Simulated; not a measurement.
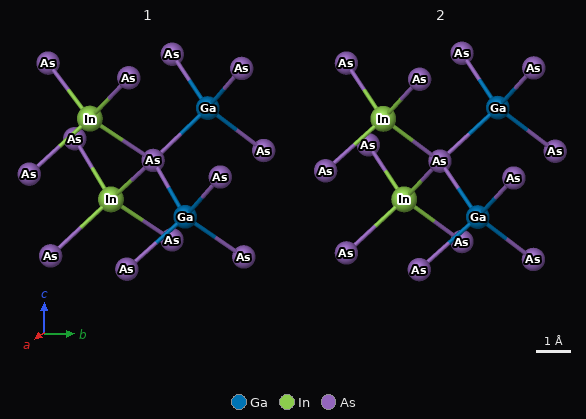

Two geometries of solid Ga26In6As32 (a generated structure, set up in P1), drawn at one scale. One is the start of a relaxation, the other its converged end. The picture is a ball-and-stick view of the atoms within 4.2 Å of the atom that moves most (axes of the cell of the calculation (origin shifted)), seen slightly off an axis.

These are results of DFT, PBEsol, PAW, plane waves, not measurements. (plane-wave cutoff 420 eV; k-point mesh 1 × 1 × 1; mesh shifted by (0.25, 0.25, 0.25); no spin polarisation; cell relaxed at fixed shape; force threshold 0.03 eV/Å; at most 80 steps)

Which one is relaxed?

Structure 1 is the relaxed one. The atom that moves furthest is an As atom (0.20 Å roughly along +b). By element the largest moves are As 0.20 Å, Ga 0.11 Å, In 0.07 Å. The cell doesn't change. Among the contacts that change: As–In 2.467 → 2.598 Å, As–In 2.460 → 2.585 Å, As–In 2.510 → 2.617 Å, As–In 2.489 → 2.595 Å. Among the angles between lasting bonds that change: In–As–In 110.3° → 103.1°, Ga–As–Ga 108.5° → 114.5°, As–In–As 110.1° → 105.7°. The space group stays P1 (No. 1). Over 3 geometry steps the energy falls by 2.089 eV per cell of the calculation. Largest force component: 1.9 eV/Å at the start, 0.028 eV/Å at the end. Pressure: 0.59 GPa at the start and −0.03 GPa at the end.

Run time: the run behind this (64 atoms in its input) took 4.5 s on one NVIDIA GB200 GPU, with 8 threads of Arm Neoverse V2. The command was `dft run in.yaml --threads 8 --pin off --max-ram 118750MiB --runs-dir r --events-out ev --progress --plain --backend cuda --devices 0, --max-vram 170GiB`. The host was shared with other jobs. The program was a development build.
